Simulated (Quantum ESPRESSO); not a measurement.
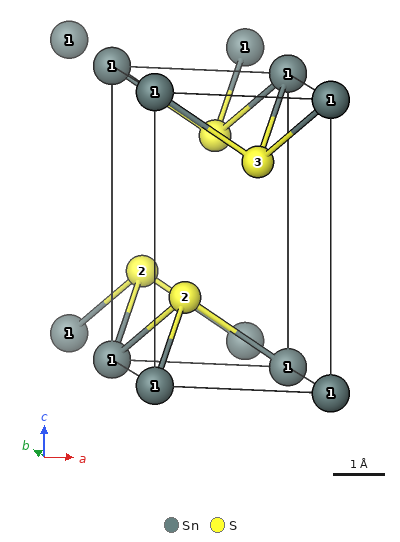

Fig. 1: The input geometry (ball-and-stick view of the cell of the calculation, repeated 1 × 2 × 1, seen slightly off an axis; atoms are numbered from 1 in the order of the input). An atom can appear more than once, as a periodic image.

# SnS2: relaxation of cell and atoms (part 1 of 2)

The run: relaxation of cell and atoms of SnS2 (P-3m1, 3 atoms in the cell). Method and program: Kohn-Sham DFT of a periodic cell, PBE with D3(BJ), SSSP 1.3 efficiency PBE, no spin polarisation (Quantum ESPRESSO 7.5).

The structure was built on a prototype by a generator; it need not be a known phase.

### Input
```
&CONTROL
  calculation = 'vc-relax'
  prefix = 'pwscf'
  outdir = './tmp'
  pseudo_dir = './pseudo'
  tprnfor = .true.
  tstress = .true.
  disk_io = 'low'
  nstep = 40
  forc_conv_thr = 0.0004
  etot_conv_thr = 1d-05
/
&SYSTEM
  ibrav = 0
  nat = 3
  ntyp = 2
  ecutwfc = 60
  ecutrho = 480
  nbnd = 20
  occupations = 'smearing'
  smearing = 'gaussian'
  degauss = 0.00367493
  vdw_corr = 'grimme-d3'
  dftd3_version = 4
/
&ELECTRONS
  conv_thr = 6d-10
  electron_maxstep = 120
  mixing_beta = 0.5
/
&IONS
  ion_dynamics = 'bfgs'
/
&CELL
  cell_dynamics = 'bfgs'
  press = 0
  press_conv_thr = 0.3
/
ATOMIC_SPECIES
Sn   118.7100 Sn_pbe_v1.uspp.F.UPF
S     32.0600 s_pbe_v1.4.uspp.F.UPF
CELL_PARAMETERS angstrom
   3.6480000000    0.0000000000    0.0000000000
  -1.8240000000    3.1592606730    0.0000000000
   0.0000000000    0.0000000000    5.8990000000
ATOMIC_POSITIONS crystal
Sn     0.0000000000    0.0000000000    0.0000000000
S      0.3333333333    0.6666666667    0.2500000000
S      0.6666666667    0.3333333333    0.7500000000
K_POINTS automatic
8 8 5 0 0 0
```

Run as:
```bash
OMP_NUM_THREADS=1 pw.x -in pw.in > pw.out
```

### Log
```
This program is part of the open-source Quantum ESPRESSO suite
     for quantum simulation of materials; please cite
         "P. Giannozzi et al., J. Phys.:Condens. Matter 21 395502 (2009);
         "P. Giannozzi et al., J. Phys.:Condens. Matter 29 465901 (2017);
         "P. Giannozzi et al., J. Chem. Phys. 152 154105 (2020);
          URL
     in publications or presentations arising from this work. More details at

     Message from routine setup:
     using ibrav=0 with symmetry is DISCOURAGED, use correct ibrav instead

     G-vector sticks info
     --------------------
     sticks:   dense  smooth     PW     G-vecs:    dense   smooth      PW
     Sum        1573     769    235                81425    28735    4547

     Using Slab Decomposition

     bravais-lattice index     =            0
     lattice parameter (alat)  =       6.8937  a.u.
     unit-cell volume          =     458.7914 (a.u.)^3
     number of atoms/cell      =            3
     number of atomic types    =            2
     number of electrons       =        26.00
     number of Kohn-Sham states=           20
     kinetic-energy cutoff     =      60.0000  Ry
     charge density cutoff     =     480.0000  Ry
     scf convergence threshold =      6.0E-10
     mixing beta               =       0.5000
     number of iterations used =            8  plain     mixing
     energy convergence thresh.=      1.0E-05
     force convergence thresh. =      4.0E-04
     press convergence thresh. =      3.0E-01
     Exchange-correlation=  SLA  PW   PBX  PBC
                           (   1   4   3   4   0   0   0)
     nstep                     =           40

     celldm(1)=   6.893721  celldm(2)=   0.000000  celldm(3)=   0.000000
     celldm(4)=   0.000000  celldm(5)=   0.000000  celldm(6)=   0.000000

     crystal axes: (cart. coord. in units of alat)
               a(1) = (   1.000000   0.000000   0.000000 )
               a(2) = (  -0.500000   0.866025   0.000000 )
               a(3) = (   0.000000   0.000000   1.617050 )

     reciprocal axes: (cart. coord. in units 2 pi/alat)
               b(1) = (  1.000000  0.577350 -0.000000 )
               b(2) = (  0.000000  1.154701  0.000000 )
               b(3) = (  0.000000 -0.000000  0.618410 )

     PseudoPot. # 1 for Sn read from file:
     Sn_pbe_v1.uspp.F.UPF
     Pseudo is Ultrasoft + core correction, Zval = 14.0
     Generated by new atomic code, or converted to UPF format
     Using radial grid of  891 points,  6 beta functions with:
                l(1) =   0
                l(2) =   0
                l(3) =   1
                l(4) =   1
                l(5) =   2
                l(6) =   2
     Q(r) pseudized with  6 coefficients,  rinner =    1.200   1.200   1.200
                                                       1.200   1.200

     PseudoPot. # 2 for S  read from file:
     s_pbe_v1.4.uspp.F.UPF
     Pseudo is Ultrasoft + core correction, Zval =  6.0
     Generated by new atomic code, or converted to UPF format
     Using radial grid of  907 points,  6 beta functions with:
                l(1) =   0
                l(2) =   0
                l(3) =   1
                l(4) =   1
                l(5) =   2
                l(6) =   2
     Q(r) pseudized with  8 coefficients,  rinner =    1.300   1.300   1.300
                                                       1.300   1.300

     atomic species   valence    mass     pseudopotential
     Sn               14.00   118.71000     Sn( 1.00)
     S                 6.00    32.06000     S ( 1.00)

     12 Sym. Ops., with inversion, found

   Cartesian axes

     site n.     atom                  positions (alat units)
         1        Sn     tau(   1) = (   0.0000000   0.0000000   0.0000000  )
         2        S      tau(   2) = (  -0.0000000   0.5773503   0.4042626  )
         3        S      tau(   3) = (   0.5000000   0.2886751   1.2127878  )

     --------------------------------------------
     DFT-D3 Dispersion Correction (3-body terms):
     --------------------------------------------
       Reference C6 values for interpolation:

         atom   Coordination number   C6
         S          0.000           268.01
         S          0.995           261.99
         S          1.990           251.62
         Sn         0.000          1255.14
         Sn         0.951          1084.09
         Sn         1.950          1010.83
         Sn         2.926           818.29
         Sn         3.912           672.20

       Values used:

         atom   Coordination number  R0_AB[au]  C6      C8
         Sn         7.093            3.957    672.20  84369.06
         S          3.098            3.128    251.62  12327.26
         S          3.098            3.128    251.62  12327.26

         Molecular C6 ( Ry / a.u.^6 ) =      3319.24

     number of k points=    40  Gaussian smearing, width (Ry)=  0.0037
                       cart. coord. in units 2pi/alat
        k(    1) = (   0.0000000   0.0000000   0.0000000), wk =   0.0062500
        k(    2) = (   0.0000000   0.0000000   0.1236820), wk =   0.0125000
        k(    3) = (   0.0000000   0.0000000   0.2473640), wk =   0.0125000
        k(    4) = (   0.0000000   0.1443376   0.0000000), wk =   0.0375000
        k(    5) = (   0.0000000   0.1443376   0.1236820), wk =   0.0375000
        k(    6) = (   0.0000000   0.1443376   0.2473640), wk =   0.0375000
        k(    7) = (   0.0000000   0.2886751   0.0000000), wk =   0.0375000
        k(    8) = (   0.0000000   0.2886751   0.1236820), wk =   0.0375000
        k(    9) = (   0.0000000   0.2886751   0.2473640), wk =   0.0375000
        k(   10) = (   0.0000000   0.4330127   0.0000000), wk =   0.0375000
        k(   11) = (   0.0000000   0.4330127   0.1236820), wk =   0.0375000
        k(   12) = (   0.0000000   0.4330127   0.2473640), wk =   0.0375000
        k(   13) = (   0.0000000  -0.5773503   0.0000000), wk =   0.0187500
        k(   14) = (   0.0000000  -0.5773503   0.1236820), wk =   0.0375000
        k(   15) = (   0.0000000  -0.5773503   0.2473640), wk =   0.0375000
        k(   16) = (   0.1250000   0.2165064   0.0000000), wk =   0.0375000
        k(   17) = (   0.1250000   0.2165064   0.1236820), wk =   0.0750000
        k(   18) = (   0.1250000   0.2165064   0.2473640), wk =   0.0750000
        k(   19) = (   0.1250000   0.3608439   0.0000000), wk =   0.0750000
        k(   20) = (   0.1250000   0.3608439   0.1236820), wk =   0.0750000
        k(   21) = (   0.1250000   0.3608439   0.2473640), wk =   0.0750000
        k(   22) = (   0.1250000   0.5051815   0.0000000), wk =   0.0750000
        k(   23) = (   0.1250000   0.5051815   0.1236820), wk =   0.0750000
        k(   24) = (   0.1250000   0.5051815   0.2473640), wk =   0.0750000
        k(   25) = (   0.2500000   0.4330127   0.0000000), wk =   0.0375000
        k(   26) = (   0.2500000   0.4330127   0.1236820), wk =   0.0750000
        k(   27) = (   0.2500000   0.4330127   0.2473640), wk =   0.0750000
        k(   28) = (   0.2500000   0.5773503   0.0000000), wk =   0.0375000
        k(   29) = (   0.2500000   0.5773503   0.1236820), wk =   0.0750000
        k(   30) = (   0.2500000   0.5773503   0.2473640), wk =   0.0750000
        k(   31) = (   0.0000000   0.1443376  -0.1236820), wk =   0.0375000
        k(   32) = (   0.0000000   0.1443376  -0.2473640), wk =   0.0375000
        k(   33) = (   0.0000000   0.2886751  -0.1236820), wk =   0.0375000
        k(   34) = (   0.0000000   0.2886751  -0.2473640), wk =   0.0375000
        k(   35) = (   0.0000000   0.4330127  -0.1236820), wk =   0.0375000
        k(   36) = (   0.0000000   0.4330127  -0.2473640), wk =   0.0375000
        k(   37) = (  -0.1250000   0.3608439  -0.1236820), wk =   0.0750000
        k(   38) = (  -0.1250000   0.3608439  -0.2473640), wk =   0.0750000
        k(   39) = (  -0.1250000   0.5051815  -0.1236820), wk =   0.0750000
        k(   40) = (  -0.1250000   0.5051815  -0.2473640), wk =   0.0750000

     Dense  grid:    81425 G-vectors     FFT dimensions: (  50,  50,  80)

     Smooth grid:    28735 G-vectors     FFT dimensions: (  36,  36,  60)

     Initial potential from superposition of free atoms

     starting charge      24.9999, renormalised to      26.0000
     Starting wfcs are   17 randomized atomic wfcs +    3 random wfcs

     Self-consistent Calculation

     iteration #  1     ecut=    60.00 Ry     beta= 0.50
     Davidson diagonalization with overlap
     ethr =  1.00E-02,  avg # of iterations =  7.0

     total energy              =    -211.42736708 Ry
     estimated scf accuracy    <       0.54875312 Ry

     iteration #  2     ecut=    60.00 Ry     beta= 0.50
     Davidson diagonalization with overlap
     ethr =  2.11E-03,  avg # of iterations =  2.0

     total energy              =    -211.55974380 Ry
     estimated scf accuracy    <       0.09719578 Ry

     iteration #  3     ecut=    60.00 Ry     beta= 0.50
     Davidson diagonalization with overlap
     ethr =  3.74E-04,  avg # of iterations =  2.6

     total energy              =    -211.58220633 Ry
     estimated scf accuracy    <       0.00959920 Ry

     iteration #  4     ecut=    60.00 Ry     beta= 0.50
     Davidson diagonalization with overlap
     ethr =  3.69E-05,  avg # of iterations =  4.0

     total energy              =    -211.58357947 Ry
     estimated scf accuracy    <       0.00089559 Ry

     iteration #  5     ecut=    60.00 Ry     beta= 0.50
     Davidson diagonalization with overlap
     ethr =  3.44E-06,  avg # of iterations =  4.3

     total energy              =    -211.58365621 Ry
     estimated scf accuracy    <       0.00005780 Ry

     iteration #  6     ecut=    60.00 Ry     beta= 0.50
     Davidson diagonalization with overlap
     ethr =  2.22E-07,  avg # of iterations =  3.5

     total energy              =    -211.58367792 Ry
     estimated scf accuracy    <       0.00000682 Ry

     iteration #  7     ecut=    60.00 Ry     beta= 0.50
     Davidson diagonalization with overlap
     ethr =  2.62E-08,  avg # of iterations =  2.9

     total energy              =    -211.58367963 Ry
     estimated scf accuracy    <       0.00000025 Ry

     iteration #  8     ecut=    60.00 Ry     beta= 0.50
     Davidson diagonalization with overlap
     ethr =  9.50E-10,  avg # of iterations =  4.2

     total energy              =    -211.58367987 Ry
     estimated scf accuracy    <       0.00000011 Ry

     iteration #  9     ecut=    60.00 Ry     beta= 0.50
     Davidson diagonalization with overlap
     ethr =  4.31E-10,  avg # of iterations =  1.5

     total energy              =    -211.58367986 Ry
     estimated scf accuracy    <       0.00000002 Ry

     iteration # 10     ecut=    60.00 Ry     beta= 0.50
     Davidson diagonalization with overlap
     ethr =  9.19E-11,  avg # of iterations =  2.0

     total energy              =    -211.58367987 Ry
     estimated scf accuracy    <          7.9E-10 Ry

[... 90 further cycles ...]
     iteration #  3     ecut=    60.00 Ry     beta= 0.50
     Davidson diagonalization with overlap
     ethr =  3.39E-04,  avg # of iterations =  2.0

     total energy              =    -211.58261370 Ry
     estimated scf accuracy    <       0.00997233 Ry

     iteration #  4     ecut=    60.00 Ry     beta= 0.50
     Davidson diagonalization with overlap
     ethr =  3.84E-05,  avg # of iterations =  1.6

     total energy              =    -211.58402067 Ry
     estimated scf accuracy    <       0.00092204 Ry

     iteration #  5     ecut=    60.00 Ry     beta= 0.50
     Davidson diagonalization with overlap
     ethr =  3.55E-06,  avg # of iterations =  4.2

     total energy              =    -211.58407659 Ry
     estimated scf accuracy    <       0.00007046 Ry

     iteration #  6     ecut=    60.00 Ry     beta= 0.50
     Davidson diagonalization with overlap
     ethr =  2.71E-07,  avg # of iterations =  2.6

     total energy              =    -211.58409642 Ry
     estimated scf accuracy    <       0.00000539 Ry

     iteration #  7     ecut=    60.00 Ry     beta= 0.50
     Davidson diagonalization with overlap
     ethr =  2.07E-08,  avg # of iterations =  3.4

     total energy              =    -211.58409818 Ry
     estimated scf accuracy    <       0.00000012 Ry

     iteration #  8     ecut=    60.00 Ry     beta= 0.50
     Davidson diagonalization with overlap
     ethr =  4.60E-10,  avg # of iterations =  4.2

     total energy              =    -211.58409826 Ry
     estimated scf accuracy    <       0.00000003 Ry

     iteration #  9     ecut=    60.00 Ry     beta= 0.50
     Davidson diagonalization with overlap
     ethr =  1.14E-10,  avg # of iterations =  2.0

     total energy              =    -211.58409827 Ry
     estimated scf accuracy    <          2.0E-09 Ry

     iteration # 10     ecut=    60.00 Ry     beta= 0.50
     Davidson diagonalization with overlap
     ethr =  7.56E-12,  avg # of iterations =  2.9

     total energy              =    -211.58409827 Ry
     estimated scf accuracy    <          2.0E-10 Ry

     iteration # 11     ecut=    60.00 Ry     beta= 0.50
     Davidson diagonalization with overlap
     ethr =  7.74E-13,  avg # of iterations =  3.0

     total energy              =    -211.58409827 Ry
     estimated scf accuracy    <          7.5E-12 Ry

     iteration # 12     ecut=    60.00 Ry     beta= 0.50
     Davidson diagonalization with overlap
     ethr =  1.00E-13,  avg # of iterations =  2.7

     End of self-consistent calculation

          k = 0.0000 0.0000 0.0000 (  3633 PWs)   bands (ev):

   -14.4699 -14.4699 -14.4330 -14.4071 -14.4071  -7.2077  -5.1841   0.8409
     5.8478   5.8478   6.0898   6.0898   6.5594   8.2641  10.0936  11.8635
    11.8635  15.4641  15.9537  15.9537

          k =-0.0000-0.0000 0.1249 (  3627 PWs)   bands (ev):

   -14.4699 -14.4699 -14.4329 -14.4071 -14.4071  -7.1481  -5.3202   1.1578
     5.8028   5.8028   5.8053   6.1539   6.1539   8.8140  10.1217  11.7602
    11.7602  15.4358  15.7010  15.7010

          k =-0.0000-0.0000 0.2498 (  3640 PWs)   bands (ev):
```

Time and hardware: the PBE+D3(BJ) cell relaxation behind this (3 atoms in its input) took 14 min on one thread of Intel Xeon Platinum 8375C (Ice Lake). The host was shared, so the time is rough.
